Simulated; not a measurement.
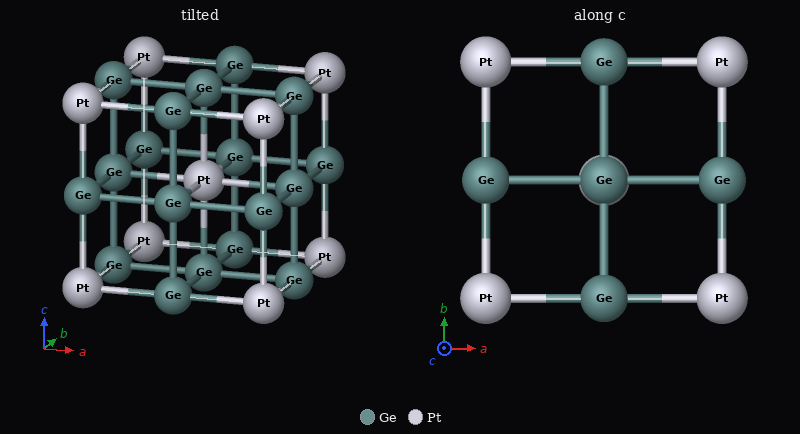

Drawn in the ball-and-stick manner and seen slightly off an axis and along the c axis. The lines enclose the conventional unit cell; boundary atoms appear with their images. Cell: a = 5.29 Å, b = 5.29 Å, c = 5.29 Å, α = 90.00°, β = 90.00°, γ = 90.00°.

It goes back to a random cell made by a generator, so it need not be a real form of the compound. Earlier steps of the study may have refined or changed the cell and positions. It went into a calculation with the program.

Describe the arrangement of the atoms.

It has the composition Ge3Pt. It is body-centred cubic, space group Im-3m (No. 229). With Z = 2, the cell contains 6 Ge, 2 Pt. Around each Ge lie four Ge and two Pt in an octahedral arrangement (about 2.6 Å to Ge, 2.6 Å to Pt). Each Pt atom is coordinated by six Ge in an octahedral arrangement at about 2.6 Å. The bonds build a three-dimensional framework.

Results below were computed with an electronic-structure code, DFT PBE, scalar-relativistic, plane waves, PAW; the settings were a basis cut at 420 eV, Brillouin-zone sampling on an 8×8×8 mesh, Gaussian smearing of 0.1 eV, no spin polarisation.

What is the electronic character?

No gap: in this calculation bands cross the Fermi level.

Predict the Bader charges.

Ge +0.22 e; Pt -0.65 e.

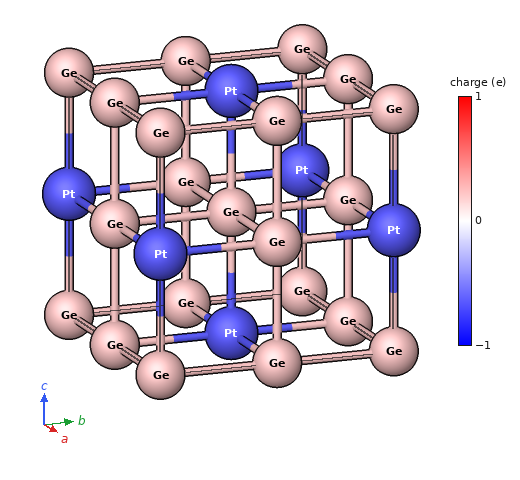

The atoms coloured by those charges. The run's cell of 8 atoms is drawn, so axes and origin can differ from the first picture.

Is this an equilibrium geometry for the method given?

Yes. All forces vanish to within 0.01 eV/Å. The pressure is 0.0 GPa, close to zero.

Time and hardware: the PBE single point behind this (8 atoms in its input) took 6.7 min of wall time on one thread of Intel Xeon at 2.5 GHz (Skylake/Cascade Lake), with a peak memory of 1.1 GiB. Launch command: `dft run input.yaml --threads 1 --pin off --max-ram 2560MiB --backend cpu --events-out ev --progress --plain --runs-dir out`. The host was shared, so the time is rough. The program was a development build.
